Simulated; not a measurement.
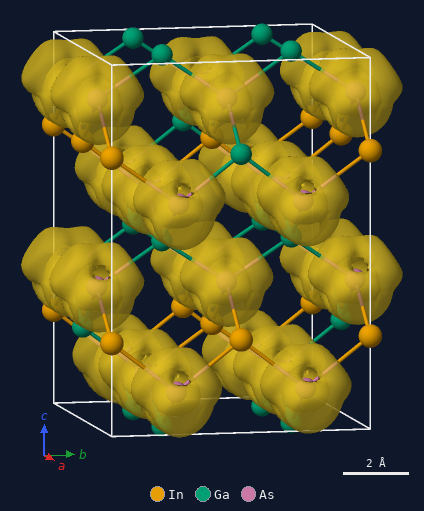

Figure. In3Ga5As8. Isosurface of the ELF at 0.6 (yellow), seen slightly off an axis. Core shells and regions of very low density are left out. Sticks mark near contacts.

Space group I-4m2; a generated structure, not necessarily the stable one.

These are results of an electronic-structure code, DFT HSE06, scalar-relativistic, plane waves, PAW, not measurements.

In a PAW calculation such maps are meaningful between the atoms, not at the nuclei.

Q: What do the ELF domains correspond to?

A: The ELF exceeds this value in 16 regions on As in which the atom's valence shell and bonds are merged, counted in one cell of 32 atoms. Regions shared between cells count once. Along the contacts the grid gives the following. Ga–As (2.45 Å): the ELF peaks at about 0.80 between the atoms, as expected for a covalent bond. In–As (2.59 Å): the ELF peaks at about 0.75 between the atoms (a covalent bond).

Q: Metal or insulator at this level of theory?

A: It is gapped, with a Kohn–Sham gap of 0.81 eV on the k-point mesh (the band edges may lie off the mesh, which would make the gap smaller).

The HSE06 single point behind this (16 atoms in its input) took 66 s of wall time on 16 threads of Arm Neoverse V2, with a peak memory of 6.5 GiB. Command: `dft run input.yaml --threads 16 --pin off --max-ram 49152MiB --backend cpu --events-out ev --progress --plain --runs-dir out`. The host was shared, and the program was a development build.
